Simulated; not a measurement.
System: Yb, space group P6/mmm (No. 191).

Starting cell:
```xyz
3
Lattice="6.0790 0.0000 0.0000 -3.0395 5.2646 0.0000 0.0000 0.0000 3.6406" Properties=species:S:1:pos:R:3 pbc="T T T"
Yb    0.0000    0.0000    0.0000
Yb    0.0000    3.5097    1.8203
Yb    3.0395    1.7549    1.8203
```

Method: plane-wave DFT, scalar-relativistic PAW made under PBE with cores redone for the functional, no dispersion; the given relaxed cell is scaled uniformly, energy at zero smearing counts from the unscaled cell, pressure at the given Fermi-Dirac smearing is positive in compression. Level: RPBE, no spin polarisation.

wave cutoff 420 eV; smearing width 0.1 eV; k mesh 7×7×10.

V(given) is 38.84 Å³/atom; the printed pressures vanish at a volume slightly off the minimum of the energy fit, as a finite basis (Pulay stress) and smearing make them.

What does the calculation give for the energy change per atom and pressure against V/V(given)? The V/V(given) takes the values 0.88, 0.92, 0.96, 1.00, 1.04, 1.08, 1.12.

A third-order Birch–Murnaghan fit gives V0 = 38.45 Å³/atom, B0 = 14 GPa and B′ = 4.3. The energy change per atom is 25.53 meV at V/V(given) 0.88 and 23.12 meV at 1.12; the lowest computed point is at V/V(given) 1.00 (0.00 meV). The pressure falls from 2.32 GPa at V/V(given) 0.88 to −1.33 GPa at 1.12, and changes sign near 1.00.

| V/V(given) | energy change per atom (meV) | pressure (GPa) |
| --- | --- | --- |
| 0.88 | 25.53 | 2.32 |
| 0.92 | 9.42 | 1.38 |
| 0.96 | 1.46 | 0.61 |
| 1.00 | 0.00 | −0.01 |
| 1.04 | 3.74 | −0.53 |
| 1.08 | 11.69 | −0.96 |
| 1.12 | 23.12 | −1.33 |

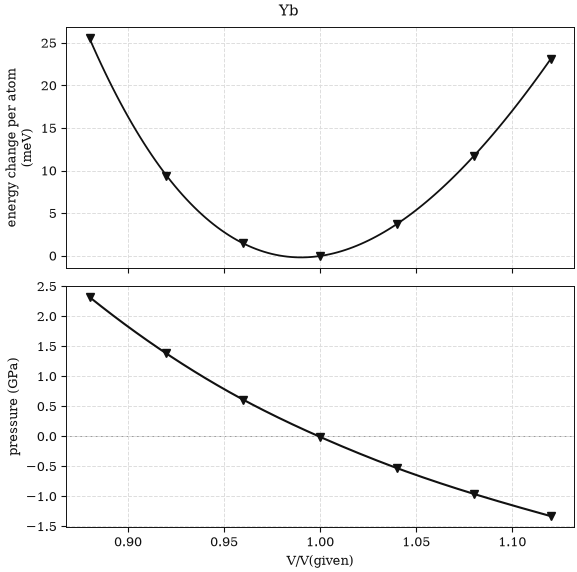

Run times: 7 timed runs behind this (RPBE equation of state; inputs of 3 atoms) took 7.4 to 15 s of wall time each (median 13 s), on 2 threads of Arm Neoverse V1. The hosts were shared, so the times are rough. The program was a development build.
